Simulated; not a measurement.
# Run report: AlAs, geometry relaxation (part 2 of 2)

AlAs (F-43m, 2 atoms in the cell); DFT, PBE, PAW with the program's default frozen-core files, scalar-relativistic, no spin polarisation; cutoff 420 eV, 12×12×12 k-mesh, Fermi–Dirac smearing of 0.05 eV. The structure was built on a prototype by a generator; it need not be a known phase. It belongs to a series of runs on one base structure; here: zincblende relaxed under pressure, PAW files.

Geometry of the input (Å; fractional positions):
```
0.0000  2.6378  2.6378
2.6378  0.0000  2.6378
2.6378  2.6378  0.0000
Al 0.0000  0.0000  0.0000
As 0.2500  0.2500  0.2500
```

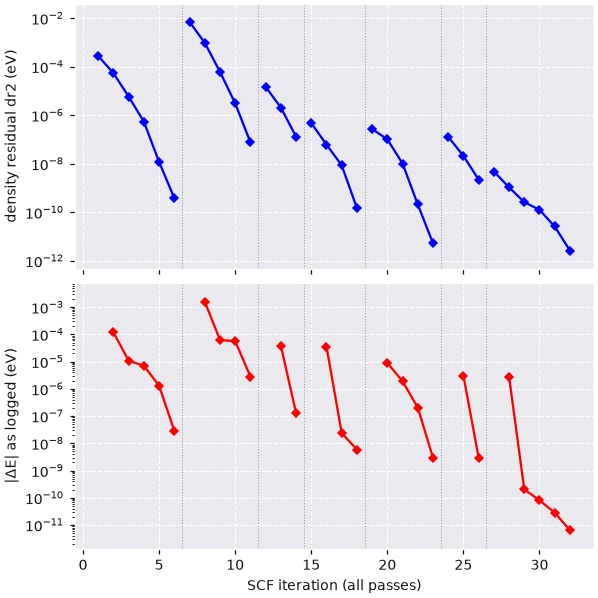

Fig. 1: Convergence of the self-consistent field: density residual dr2 and size of the energy change against the SCF iteration. The dotted lines part the SCF passes of the relaxation: geometry steps, rejected trials and re-solves on a re-selected basis. The 7 passes take 3 to 6 iterations each, 32 in all.

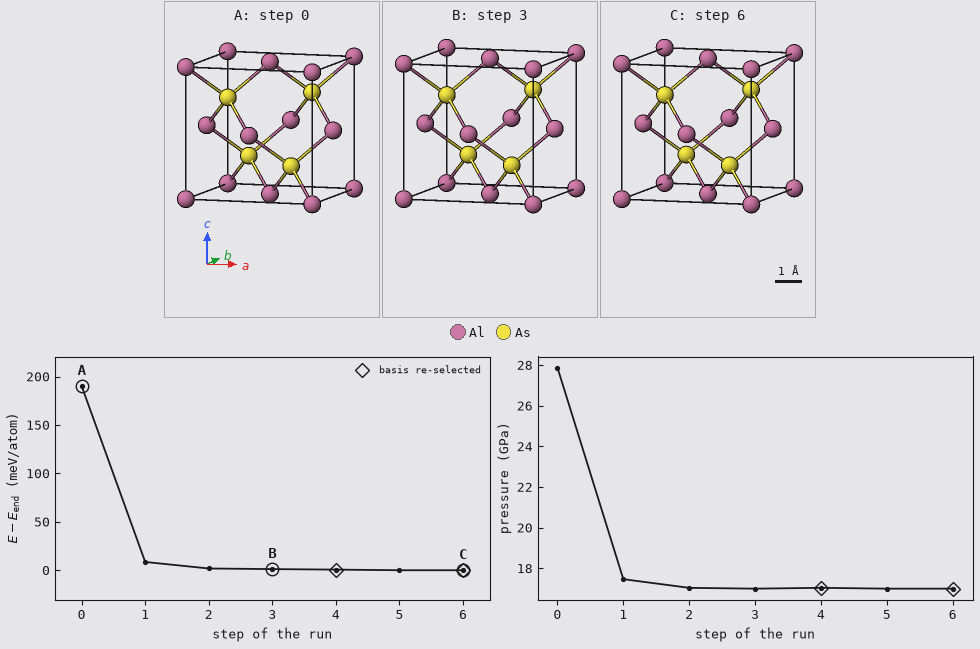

Fig. 2: Frames of the relaxation (ball-and-stick view of the cell 4 times as large as that of the calculation, set on its symmetry axes, seen slightly off an axis) above the curves, on which the letters mark them (the first geometry is step 0 here and step 1 in the log).

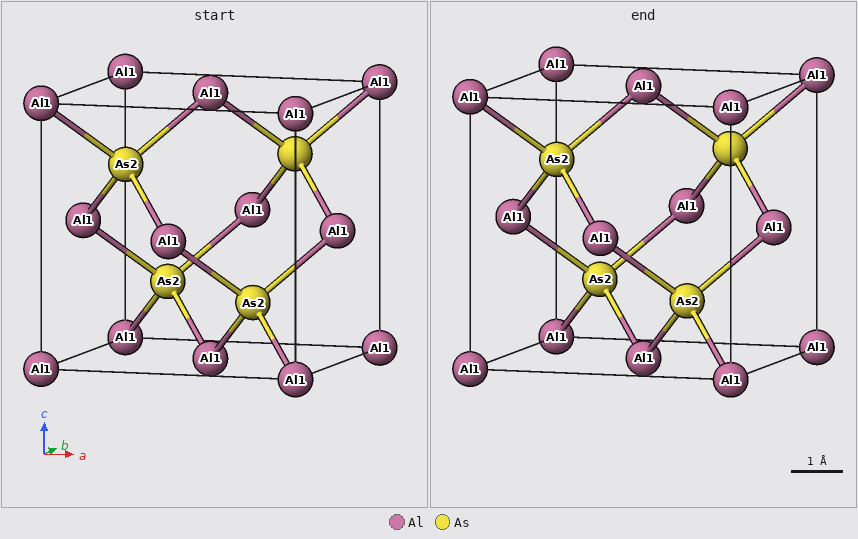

Fig. 3: Before (left) and after (right) the relaxation, at one scale (ball-and-stick view of the cell 4 times as large as that of the calculation, set on its symmetry axes, seen slightly off an axis). No atom moves by more than 0.005 Å relative to the cell. The drawn cell changes as follows: a = b = c 5.276 → 5.404 Å (+2.4 %); the volume changes by +7.5 %. Among the contacts that change: Al1–As2 2.284 → 2.340 Å. The space group stays F-43m (No. 216). Over 4 geometry steps the energy falls by 190 meV per atom. All forces vanish by symmetry, so only the cell relaxes. Pressure: 27.88 GPa at the start and 17.00 GPa at the end. The energy change given includes the shifts at the re-selections in mid-walk, which come without any move. A last SCF at the same geometry on a re-selected plane-wave basis shifts the energy by next to nothing (0.0 meV per atom). (Atoms are counted from 1 in the order of the input.)

```
basis re-selected at this cell: Δ(F+E_penalty+E_count) = -1.419e-9 eV, ΔP = +0.000 GPa vs the last step (what re-selecting the basis moved, of the pressure what is left beyond the Pulay correction that the steps carried, after the strain that the cell walked since its last selection, with what the two solves' SCF thresholds leave and, on support functions, any second-order correction that the steps lacked; it is no measure of the basis error at this ecutwfc). This SCF's stress stands 3.51e-4 GPa from its target on what of the cell is left free (relax.cell.stress_tol is 3.00e-2 GPa) and its largest allowed force component is 2.10e-17 eV/Å (relax.f_tol is 5.00e-3 eV/Å): within both
SCF converged after 6 iterations
Free energy (F): -5394.272344 eV
Harris-Foulkes:  -5394.272344 eV  (|F-HF|=3.64e-12)
Internal energy: -5394.272344 eV  (E = F + TS)
E sigma→0 (E₀):  -5394.272344 eV
Entropy (-TS):   -0.000000 eV (-0.000 meV/atom)
Fermi energy:    8.611488 eV
--- Per-component energies (eV) ---
  E_band       = -240.171162
  E_kinetic    = 131.279453
  E_local      = -2003.965385  (includes V_loc(G=0)·N_el)
  E_nonlocal   = -659.480968
  E_hartree    = 1087.568779
  E_xc         = -121.130175
  E_vxc        = -111.089733  (∫ρ·V_xc dr)
  E_paw        = -2303.077341  (= ΣΔE_a)
  E_vpaw       = 227.947889  (= ΣTr[D̂ρ^β])
  E_aug_tail   = 0.000006  (compensation charges beyond the density's cutoff)
  E_ewald      = -1525.466712
  E_smearing   = -0.000000  (= −TS)
  E_closure    = 0.000000  (closes the sum)
  Σ components = -5394.272344   (vs F -5394.272344, Δ=0.00e0)
--- Forces (eV/Å), atoms counted from 1 ---
  atom   1  Al    -0.00000000    -0.00000000    -0.00000000
  atom   2  As    -0.00000000    -0.00000000     0.00000000
  max |Σ_I F_I| component: 4.13e-17 eV/Å
--- Stress (GPa, compression-positive) ---
       17.000351      -0.000000      -0.000000
       -0.000000      17.000351       0.000000
       -0.000000       0.000000      17.000351
  P = ⅓ Tr σ = 17.0004 GPa (170.004 kbar)
--- Band table (eV; the first three rows and the last of 72) ---
  k-point 0: bands = ["-26.3988", "-26.3988", "-26.3988", "-26.3821", "-26.3821", "-4.7122", "7.9969", "7.9969", "7.9969", "11.1951", "12.5491", "12.5491", "12.5491"]
  k-point 1: bands = ["-26.3988", "-26.3987", "-26.3987", "-26.3821", "-26.3821", "-4.6311", "7.2261", "7.9099", "7.9099", "11.5944", "12.7061", "12.7061", "12.7727"]
  k-point 2: bands = ["-26.3987", "-26.3984", "-26.3984", "-26.3821", "-26.3821", "-4.3935", "5.7957", "7.6995", "7.6995", "11.5368", "13.0332", "13.0332", "13.9374"]
  k-point 71: bands = ["-26.3983", "-26.3975", "-26.3953", "-26.3826", "-26.3811", "-2.2130", "2.5283", "4.2597", "4.6883", "12.3657", "14.2179", "14.2298", "14.3663"]
--- Relaxed structure (5 steps of the walk, 5 accepted, 2 SCFs on fresh bases) ---
  F+E_penalty+E_count = -5394.27234429 eV   max|allowed force component| = 2.098e-17 eV/Å   (the final SCF, on the basis selected at the relaxed cell)
  cell:  # Å, volume = 39.4594 Å³
    - [-2.1655331139806255e-33, 2.7021327624105367, 2.7021327624105367]
    - [2.7021327624105367, 8.764039896580413e-33, 2.7021327624105367]
    - [2.7021327624105367, 2.7021327624105367, 1.1693878815495376e-32]
  atoms:
    - { symbol: Al, position: [-1.80973939837004e-33, 1.5116020400338115e-33, 1.8956820552373714e-33] }
    - { symbol: As, position: [0.25, 0.25, 0.25] }
```

File rho_z.tsv
```
# z_ang	rho[e/angstrom^3]
# format = dft-planar-average/11
# lattice	-0.000000000	2.702132762	2.702132762
# lattice	2.702132762	0.000000000	2.702132762
# lattice	2.702132762	2.702132762	0.000000000
# sites	2
# site	13	0.000000000	0.000000000	-0.000000000
# site	33	1.351066381	1.351066381	1.351066381
0.000000	2.579780e-1
0.141533	3.252791e-1
0.283066	4.364230e-1
0.424599	6.200676e-1
0.566132	8.854440e-1
0.707665	1.185515e0
0.849198	1.411555e0
0.990731	1.452798e0
1.132265	1.282519e0
1.273798	9.818693e-1
1.415331	6.742581e-1
1.556864	4.421710e-1
1.698397	3.003880e-1
1.839930	2.235152e-1
1.981463	1.814772e-1
2.122996	1.552484e-1
2.264529	1.367312e-1
2.406062	1.237384e-1
2.547595	1.155240e-1
2.689128	1.112628e-1
2.830661	1.103558e-1
2.972194	1.127263e-1
3.113727	1.191297e-1
3.255261	1.310773e-1
3.396794	1.501551e-1
3.538327	1.771231e-1
3.679860	2.121399e-1
```

Trajectory as extended XYZ (Å, eV, eV/Å), 7 frames, from step=1 to step=7
```
2
Lattice="0.0000 2.6378 2.6378 2.6378 0.0000 2.6378 2.6378 2.6378 0.0000" Properties=species:S:1:pos:R:3:forces:R:3 step=1 energy=-5393.89179 pressure_GPa=27.88
Al    0.0000    0.0000    0.0000    0.0000   0.0000   0.0000
As    1.3189    1.3189    1.3189    0.0000   0.0000   0.0000
2
Lattice="0.0000 2.6987 2.6987 2.6987 0.0000 2.6987 2.6987 2.6987 0.0000" Properties=species:S:1:pos:R:3:forces:R:3 step=2 energy=-5394.25526 pressure_GPa=17.47
Al    0.0000    0.0000    0.0000    0.0000   0.0000   0.0000
As    1.3494    1.3494    1.3494    0.0000   0.0000   0.0000
2
Lattice="0.0000 2.7016 2.7016 2.7016 0.0000 2.7016 2.7016 2.7016 0.0000" Properties=species:S:1:pos:R:3:forces:R:3 step=3 energy=-5394.26873 pressure_GPa=17.04
Al    0.0000    0.0000    0.0000    0.0000   0.0000   0.0000
As    1.3508    1.3508    1.3508    0.0000   0.0000   0.0000
2
Lattice="0.0000 2.7019 2.7019 2.7019 0.0000 2.7019 2.7019 2.7019 0.0000" Properties=species:S:1:pos:R:3:forces:R:3 step=4 energy=-5394.27000 pressure_GPa=17.00
Al    0.0000    0.0000    0.0000    0.0000   0.0000   0.0000
As    1.3509    1.3509    1.3509    0.0000   0.0000   0.0000
2
Lattice="0.0000 2.7019 2.7019 2.7019 0.0000 2.7019 2.7019 2.7019 0.0000" Properties=species:S:1:pos:R:3:forces:R:3 step=5 energy=-5394.27106 pressure_GPa=17.04
Al    0.0000    0.0000    0.0000    0.0000   0.0000   0.0000
As    1.3509    1.3509    1.3509    0.0000   0.0000   0.0000
2
Lattice="0.0000 2.7021 2.7021 2.7021 0.0000 2.7021 2.7021 2.7021 0.0000" Properties=species:S:1:pos:R:3:forces:R:3 step=6 energy=-5394.27234 pressure_GPa=17.00
Al    0.0000    0.0000    0.0000    0.0000   0.0000   0.0000
As    1.3511    1.3511    1.3511    0.0000   0.0000   0.0000
2
Lattice="0.0000 2.7021 2.7021 2.7021 0.0000 2.7021 2.7021 2.7021 0.0000" Properties=species:S:1:pos:R:3:forces:R:3 step=7 energy=-5394.27234 pressure_GPa=17.00
Al    0.0000    0.0000    0.0000    0.0000   0.0000   0.0000
As    1.3511    1.3511    1.3511    0.0000   0.0000   0.0000
```

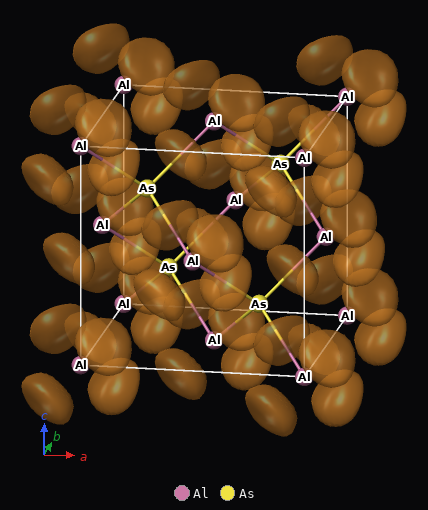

Fig. 4: Isosurface of the ELF at 0.75 (orange), seen slightly off an axis. Core shells and regions of very low density are left out. Sticks mark near contacts. The outline is the cell set on symmetry axes. The ELF exceeds this value in 16 regions between bonded Al–As atoms (shared pairs), counted in one cell of 8 atoms. Along the contacts the grid gives the following. Al–As (2.34 Å): the ELF peaks at about 0.90 between the atoms (a covalent bond). The fields are those of the smooth PAW valence density.

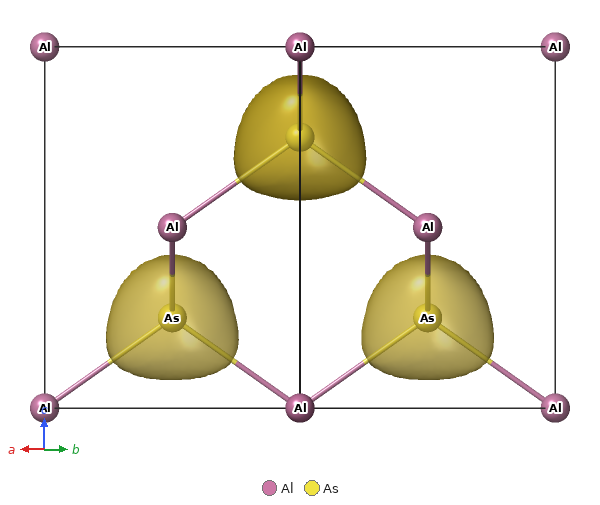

Fig. 5: Isosurface of the valence charge density (pseudo) at 0.6 e/Å³ (yellow), seen along [110]. Sticks mark near contacts. The outline is the cell set on symmetry axes. At this value the density breaks into separate islands; it holds about 65 % of the electrons treated as valence. It is pinched off along the Al–As (2.34 Å) contacts. On the grid the lowest density along these lines, outside the cores, is 0.42 e/Å³ (Al–As, 2.34 Å).

Run time: the run behind this (2 atoms in its input) took 20 s on one thread of AMD EPYC 7B13 (Zen 3), with a peak memory of 0.41 GiB. The command was `dft run input.yaml --threads 1 --pin off --max-ram 3584MiB --backend cpu --events-out ev --progress --plain --runs-dir out`. The host was shared, and the program was a development build.
